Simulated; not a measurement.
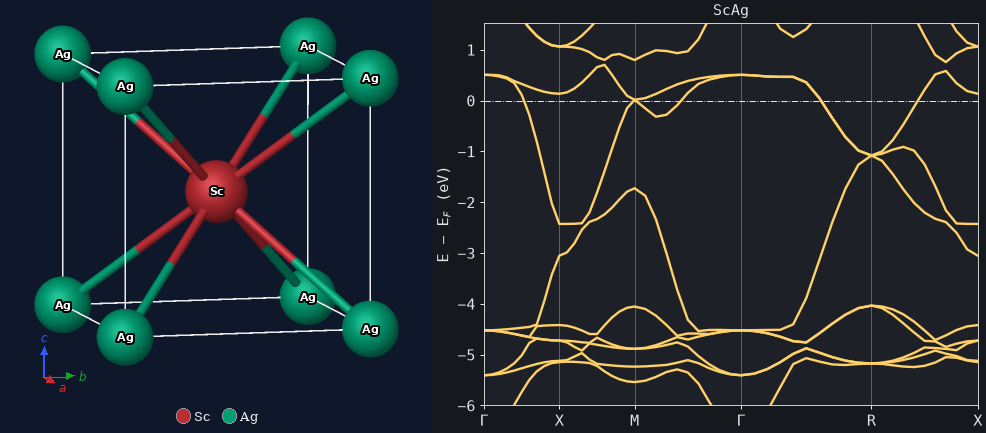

Band structure, beside the structure. Energies are counted from the Fermi level.

The input:

```
crystal:
  lattice:
    - [3.488152, 0.0, 0.0]
    - [0.0, 3.488152, 0.0]
    - [0.0, 0.0, 3.488152]
  atoms:
    - { symbol: Sc, position: [0.5, 0.5, 0.5] }
    - { symbol: Ag, position: [0.0, 0.0, 0.0] }
  symmetry: { tolerance: 0.0003 }
kpoints:
  mp_grid: { grid: [10, 10, 10], shift: [0, 0, 0] }
  band_path:
    path:
      - [0.0, 0.0, 0.0]
      - [0.0, 0.5, 0.0]
      - [0.5, 0.5, 0.0]
      - [0.0, 0.0, 0.0]
      - [0.5, 0.5, 0.5]
      - [0.0, 0.5, 0.0]
    npoints: 10
magnetization:
  spin_polarized: false
scf:
  occupations: { method: fermi_dirac }
  lower_state_search: "off"
  max_iter: 200
hamiltonian:
  pseudopotentials: { kind: paw }
  xc: pbe
basis:
  ecutwfc: 420
  fft_grid_basis: typed
output:
  forces: true
  stress: true
  eigenvalues: true
  bader: true
  populations: true
  elf: true
  write_potential: true
  volumetric_format: npy
  dos:
    e_range: [-12, 8]
    de: 0.05
    projected: { site_lists: { Ag: [Ag], Sc: [Sc] } }
checkpoint:
  read: saved_state
```

Is there a gap at the Fermi level?

A metal: 2 bands cross the Fermi level along this path.

Which levels at Γ lie nearest to the Fermi level?

At Γ the nearest levels lie 4.52 eV below and 0.51 eV above the Fermi level.

The structure was built from a prototype or by substitution, so it need not be a known phase.

The run behind this (2 atoms in its input) needed 9.7 s (wall time) on one thread (processor not recorded). The program was a development build.
